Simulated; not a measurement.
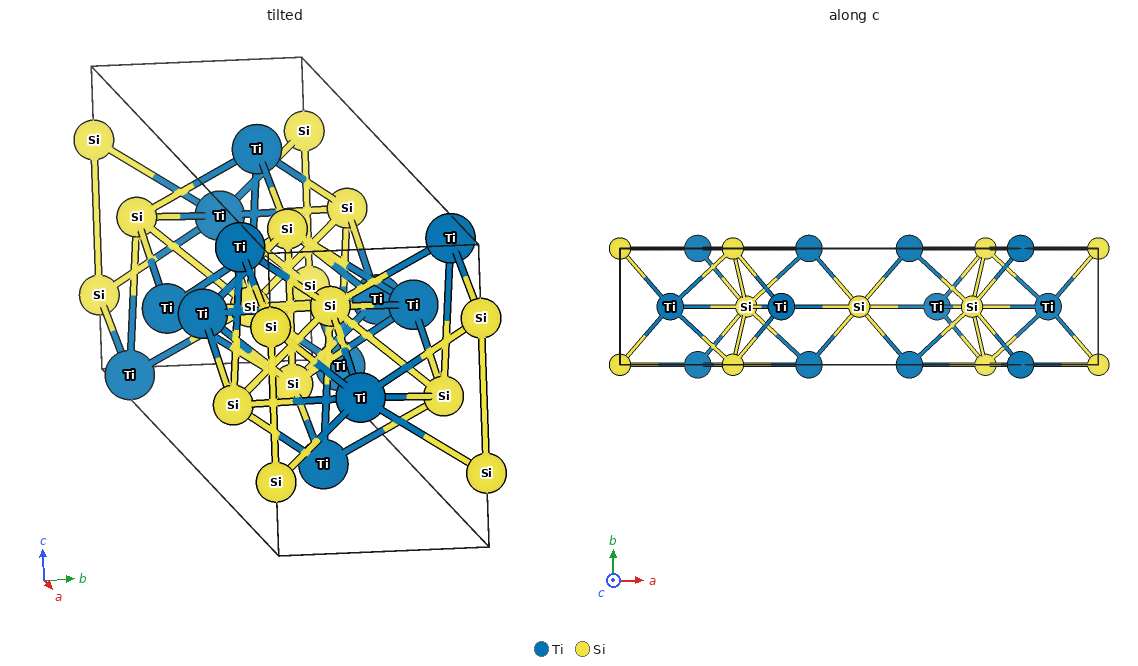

The crystal in a ball-and-stick representation, seen slightly off an axis and along the c axis. Thin lines show the conventional unit cell, with boundary atoms drawn in all their periodic places. Cell: a = 14.71 Å, b = 3.52 Å, c = 4.97 Å, α = 90.00°, β = 100.25°, γ = 90.00°.

The cell started as a random cell made by a generator, so it need not be a real form of the compound. Earlier steps of the study, as a rule a relaxation of our own, may have changed the cell and positions, so they can lie some per cent off the listed ones. A calculation with the program used it as input.

### Notes on the structure:

The stoichiometry is TiSi. It belongs to space group C2/m (No. 12) and has a base-centred monoclinic lattice. The cell comprises 8 formula units: 8 Ti, 8 Si. Coordination numbers (contacts within bonding distance): Ti 6 to 7 (mean 6.5) and Si 8 to 9 (mean 8.5). Some metal-metal contacts may not be counted.

Calculation details: unnamed code, DFT PBE, scalar-relativistic, plane waves, PAW; plane waves up to 420 eV, k-points about 0.16 Å⁻¹ apart, Gaussian smearing of 0.1 eV, no spin polarisation.

### What is the electronic character?

No gap: in this calculation bands cross the Fermi level.

### Estimate the Bader charges.

Ti +1.12 e; Si -1.23 to -1.00 e.

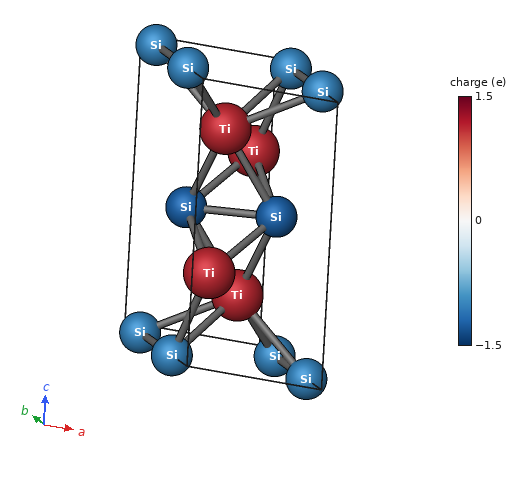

The atoms coloured by those charges. The run's cell of 8 atoms is drawn in a reduced setting, so axes and origin can differ from the first picture.

### Is the structure in equilibrium?

Yes. The largest force is 0.01 eV/Å. The pressure is 0.0 GPa, close to zero.

Timing: the PBE single point behind this (8 atoms in its input) took 12 min of wall time on one thread of AMD EPYC (Zen 3), with a peak memory of 2.4 GiB. Command: `dft run input.yaml --threads 1 --pin off --max-ram 2560MiB --backend cpu --events-out ev --progress --plain --runs-dir out`. The host was shared, and the program was a development build.
